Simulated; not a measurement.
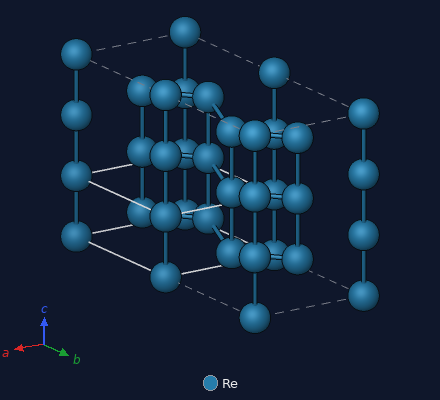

Re (P6/mmm, No. 191): the geometry relaxed with the program, DFT PBE, scalar-relativistic, plane waves, PAW; the starting structure was generated, so it need not be a known form of this composition.

```cif
data_structure
_symmetry_space_group_name_H-M 'P 1'
_symmetry_Int_Tables_number 1
_cell_length_a 4.3795
_cell_length_b 4.3795
_cell_length_c 2.7445
_cell_angle_alpha 90.000
_cell_angle_beta 90.000
_cell_angle_gamma 120.000
_cell_volume 45.59
loop_
_atom_site_label
_atom_site_type_symbol
_atom_site_fract_x
_atom_site_fract_y
_atom_site_fract_z
_atom_site_occupancy
Re1 Re 0.00000 0.00000 0.00000 1
Re2 Re 0.33333 0.66667 0.50000 1
Re3 Re 0.66667 0.33333 0.50000 1
```

What will an integrated-DPC-like image along [201] show? Simulated as the projected potential of neutral atoms (B = 0.5 Å²) blurred by a 0.54 Å probe, the thin-sample limit of integrated differential phase contrast. The display is stretched by a gamma of 0.65; percentages refer to the linear signal. Shot noise was added.

Answer. The columns repeat on a centred rectangular net of 1.31 × 2.53 Å (plane group c2mm). All columns are alike (Re). The shortest distance between visible columns is 1.31 Å in projection. Along the beam the structure repeats every 9.18 Å (by the cell; the image doesn't show it).

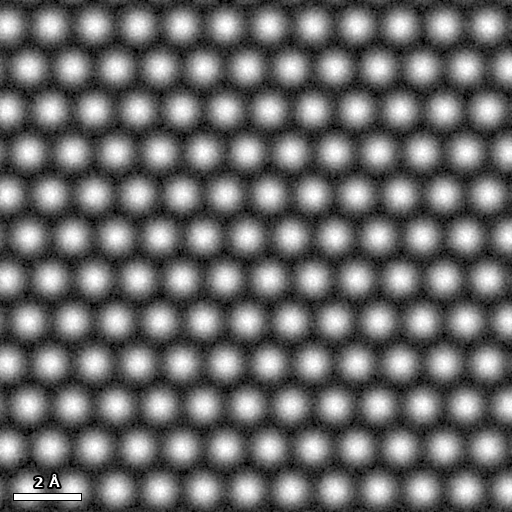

The simulated image.

Timing: the PBE cell relaxation behind this (3 atoms in its input) took 44 s of wall time on one thread (processor not recorded). The program was a development build.
